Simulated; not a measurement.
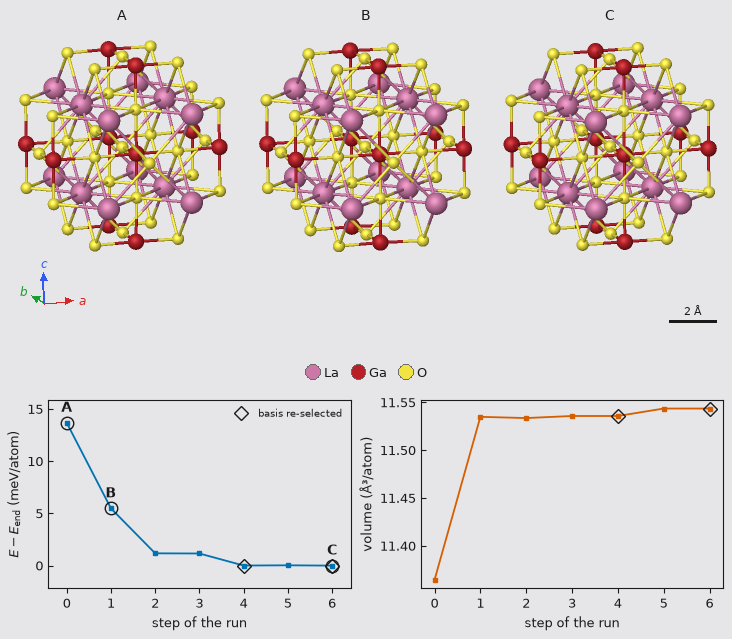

Frames of a relaxation of a crystal of LaGaO3 (built on the cubic perovskite type), marked on the history of the run. Style: ball-and-stick. Shown: the atoms within 5.0 Å of the atom that moves most (axes of the cell of the calculation), slightly off an axis.

Case: shaken.

Level of theory: DFT, PBEsol, plane waves, PAW. Settings: plane-wave cutoff 420 eV; k-point mesh 4 × 4 × 2; occupations fermi dirac; smearing width 0.05 eV; no spin polarisation; cell and atoms relaxed; force threshold 0.01 eV/Å; at most 120 steps.

Describe the path.

After 4 accepted moves (6 points after the start) the energy has fallen by 13.7 meV per atom. Largest force component: 1.1 eV/Å at the start, 0.00062 eV/Å at the end. The pressure goes from 3.69 to 0.01 GPa. At 2 points the geometry stayed and the basis and grid were re-selected for the new cell (energy shift of 1.2 meV per atom at most each time). An O atom moves most relative to the cell: 0.072 Å along [1 1 1]. Largest moves by element: O 0.072 Å, Ga 0.051 Å, La 0.041 Å. The drawn cell changes as follows: a 3.816 → 3.865 Å (+1.3 %), b 3.821 → 3.865 Å (+1.1 %), c 7.797 → 7.729 Å (−0.9 %), α 89.7° → 90.0°, β 89.3° → 90.0°, γ 89.1° → 90.0°; the volume changes by +1.6 %. Near-neighbour distances that change, for instance: La–O 2.837 → 2.733 Å, La–O 2.637 → 2.733 Å, Ga–La 3.258 → 3.347 Å, Ga–O 1.856 → 1.932 Å. Among the angles between lasting bonds that change: Ga–O–Ga 175.6° → 180.0°, O–Ga–O 175.6° → 180.0°, Ga–O–La 86.1° → 90.0°. The space group (tolerance 0.01 Å) goes from P1 (No. 1) to Pm-3m (No. 221). Energy changes below include the shifts from bases selected anew. From step 0 to 1: an O atom moves most (0.05 Å), volume +1.5 %, energy −8.2 meV per atom. From step 1 to 6: an O atom moves most (0.04 Å), energy −5.5 meV per atom.

| step | E − E(0), meV/atom | largest force component, eV/Å | pressure, GPa | volume, Å³/atom | note |
| --- | --- | --- | --- | --- | --- |
| 0 | 0.00 | 1.0628 | 3.69 | 11.364 |  |
| 1 | -8.20 | 0.6932 | 0.24 | 11.535 |  |
| 2 | -12.51 | 0.0245 | 0.04 | 11.534 |  |
| 3 | -12.52 | 0.0008 | 0.00 | 11.536 |  |
| 4 | -13.68 | 0.0008 | 0.14 | 11.536 | same geometry, new basis |
| 5 | -13.65 | 0.0006 | 0.01 | 11.544 |  |
| 6 | -13.68 | 0.0006 | 0.01 | 11.544 | same geometry, new basis |

Timing: the PBEsol relaxation behind this (10 atoms in its input) took 36 s (wall time) on 2 threads of Intel Xeon Platinum 8259CL (Skylake/Cascade Lake), with a peak memory of 0.5 GiB. The command was `dft run input.yaml --threads 2 --pin off --max-ram 2211MiB --backend cpu --events-out ev --progress --plain --runs-dir out`. The host was shared with other jobs. The program was a development build.
